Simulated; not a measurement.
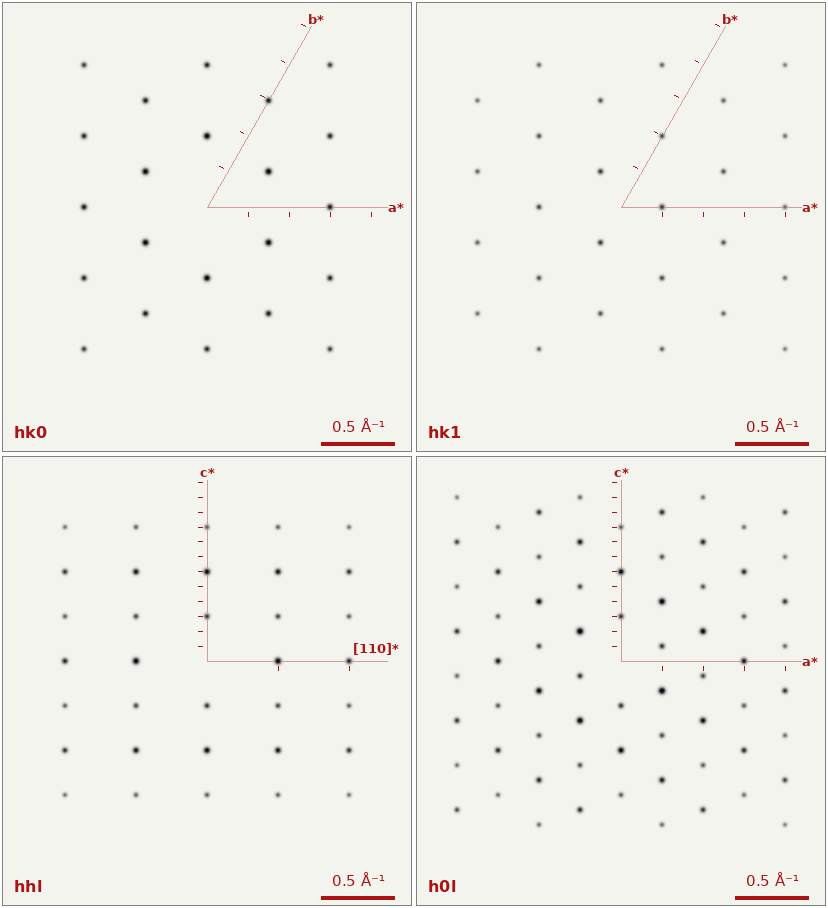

Four undistorted layers of reciprocal space, calculated for a single crystal (X-rays, kinematic |F|², B = 0.5 Å²). Tick marks count the reciprocal lattice steps of the conventional cell along each axis.

### Read the reciprocal cell and give the direct cell.

a* = 0.284, b* = 0.284, c* = 0.103 Å⁻¹, γ* = 60°; the cell is trigonal with a = 4.06 Å, c = 9.69 Å (hexagonal axes).

### List the systematic absences.

Reflections are present only under these conditions. hkl: −h + k + l = 3n; hk0: −h + k = 3n; h0l: 2h + l = 3n; hhl: l = 3n; 00l: l = 3n. The lattice is rhombohedrally centred (R).

### Which space groups fit?

The intensities have Laue symmetry -3m (the hk0 layer shows 6mm, hk1 shows 3m). With these conditions the candidates are R32 (No. 155), R3m (No. 160), R-3m (No. 166). Diffraction geometry alone does not choose among them; the structure has R-3m. The compound is TiTe. Structure: coordinates from a relaxation at fixed volume with DFT PBE, scalar-relativistic, plane waves, PAW; the starting structure was generated, so it need not be a known form of this composition.

Cost: a run of the PBE fixed-volume relaxation behind this (4 atoms in its input) needed 29 s (wall time) on 2 threads of Arm Neoverse V2, with a peak memory of 0.6 GiB. Launch command: `dft run input.yaml --threads 2 --pin off --max-ram 2662MiB --backend cpu --events-out ev --progress --plain --runs-dir out`. The host was shared, so the time is rough. The program was a development build.
